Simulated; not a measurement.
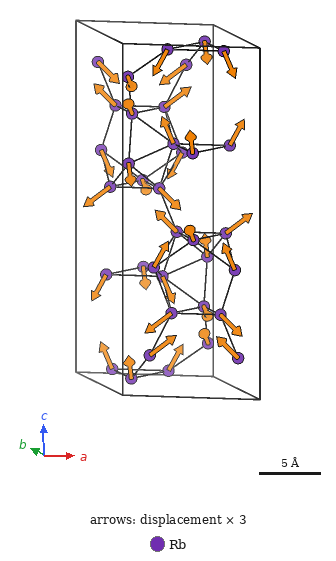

A relaxation of a crystal of Rb (built on the alpha-boron_166 type). The starting structure is drawn; orange arrows show the displacements (the part carried along by the change of the cell is left out), 3 times their true length.

The picture is a ball-and-stick view of the conventional cell (3 times the calculation's cell), seen slightly off an axis. Lengths and directions refer to the drawn axes.

Case: alpha-boron type (R-3m, No. 166).

Level of theory: DFT PBEsol, scalar-relativistic, plane waves, PAW. (plane-wave cutoff 420 eV; k-point mesh 6 × 6 × 6; occupations gaussian; smearing width 0.1 eV; no spin polarisation; cell and atoms relaxed; force threshold 0.01 eV/Å; at most 80 steps)

Q: What did the optimiser do to the structure, and how much energy did it gain?

A: The largest moves relative to the cell, 0.97 Å, are those of Rb atoms. The volume changes by +9.4 %, with a = b 11.601 → 9.444 Å (−18.6 %), c 29.676 → 48.978 Å (+65.0 %). Near-neighbour distances that change, for instance: Rb–Rb 4.246 → 7.783 Å, Rb–Rb 7.464 → 4.678 Å, Rb–Rb 6.851 → 4.818 Å, Rb–Rb 3.942 → 4.621 Å. Near contacts open: Rb–Rb (4.25 → 7.78 Å). Bond angles that change, for instance: Rb–Rb–Rb 60.1° → 109.0°, Rb–Rb–Rb 108.9° → 60.8°, Rb–Rb–Rb 107.0° → 60.3°. The space group stays R-3m (No. 166). The energy falls by 1.946 eV per cell of the calculation in 22 accepted moves (26 points after the start). The largest force component goes from 0.36 to 0.0065 eV/Å. Pressure: 0.74 GPa at the start and 0.00 GPa at the end. The line search rejected the trial steps at points 16, 17 of the run, counted from 0. The SCF was repeated twice at an unchanged geometry on a basis and grid sized afresh for the cell, which shifted the energy by 72.7 meV per cell of the calculation at most.

Timing: the PBEsol cell relaxation behind this (12 atoms in its input) took 24 min on 4 threads (processor not recorded). The program was a development build.
